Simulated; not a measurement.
The calculation's input:

```
crystal:
  lattice:
    - [4.91636, 0.0, 0.0]
    - [-2.45818, 4.2576926541, 0.0]
    - [0.0, 0.0, 5.4084]
  atoms:
    - { symbol: Si, position: [0.4658954891, 0.0, 0.6666666667] }
    - { symbol: Si, position: [0.0, 0.4658954891, 0.3333333333] }
    - { symbol: Si, position: [0.5341045109, 0.5341045109, 0.0] }
    - { symbol: O, position: [0.4101954736, 0.2742409529, 0.779398379] }
    - { symbol: O, position: [0.7257590471, 0.1359545208, 0.4460650457] }
    - { symbol: O, position: [0.8640454792, 0.5898045264, 0.1127317124] }
    - { symbol: O, position: [0.2742409529, 0.4101954736, 0.220601621] }
    - { symbol: O, position: [0.1359545208, 0.7257590471, 0.5539349543] }
    - { symbol: O, position: [0.5898045264, 0.8640454792, 0.8872682876] }
kpoints:
  mp_grid: { grid: [7, 7, 6] }
scf:
  occupations: { method: fermi_dirac, width: 0.02 }
hamiltonian:
  xc: lda
  pseudopotentials: { kind: paw, frozen_core: stored }
output:
  forces: true
  stress: true
  populations: true
  efg: { quadrupole_moments_barn: { O: -0.02558 } }
  write_density: true
  write_potential: true
  elf: true
  volumetric_format: npy
```

Run with:

```sh
dft run input.yaml --threads 4 --pin off --max-ram 8192MiB --backend cpu --events-out ev --progress --plain --runs-dir out
```

Below, planes, directions and counts refer to the conventional cell (a = 4.92 Å, b = 4.92 Å, c = 5.41 Å, α = 90.00°, β = 90.00°, γ = 120.00°).

Space group P3₂21; not relaxed (largest force 0.3 eV/Å); computed pressure about −5 GPa in this cell.

Level of theory: DFT, LDA, plane-wave PAW, default files, scalar-relativistic, frozen cores.

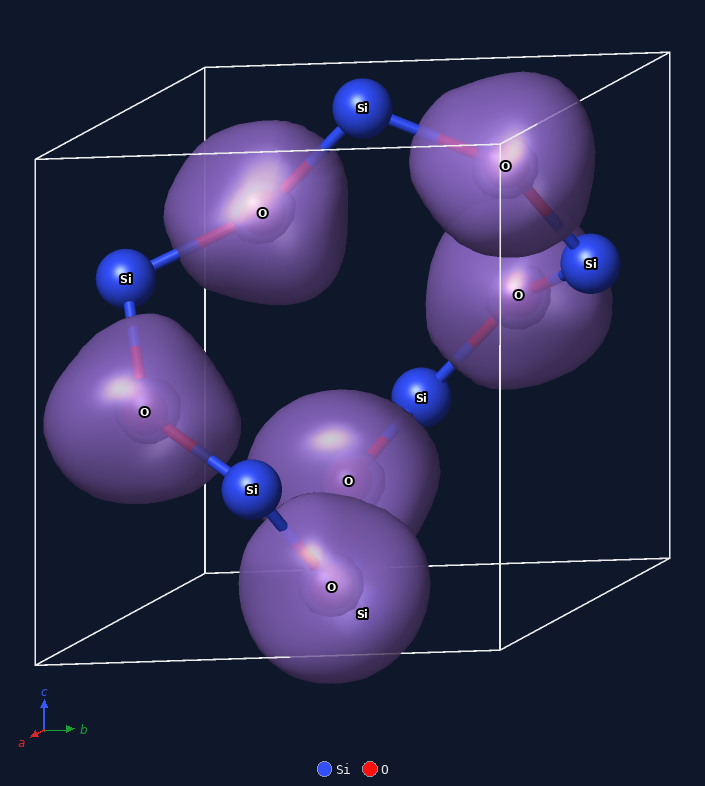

SiO2. Isosurface of the electron localisation function at 0.65 (purple), seen slightly off an axis. Only the valence region is drawn (cores and ρ < 0.01 e/Å³ removed). Sticks mark near contacts.

In a PAW calculation such maps are meaningful between the atoms, not at the nuclei.

Q: Describe the localisation domains.

A: The ELF exceeds this value in six regions on O in which the atom's valence shell and bonds are merged, counted in one cell of 9 atoms. Regions shared between cells count once.

Values along the shortest contacts:
Si–O (1.62 Å): the ELF peaks at about 0.85 between the atoms (a polar covalent bond).

Q: Metal or insulator at this level of theory?

A: It is gapped, with a Kohn–Sham gap of 5.6 eV on the k-point mesh (the band edges may lie off the mesh, which would make the gap smaller).

The run behind this (9 atoms in its input) took 1.5 s on 4 threads of AMD EPYC 9R45 (Zen 5), with a peak memory of 0.47 GiB. The host was shared, and the program was a development build.
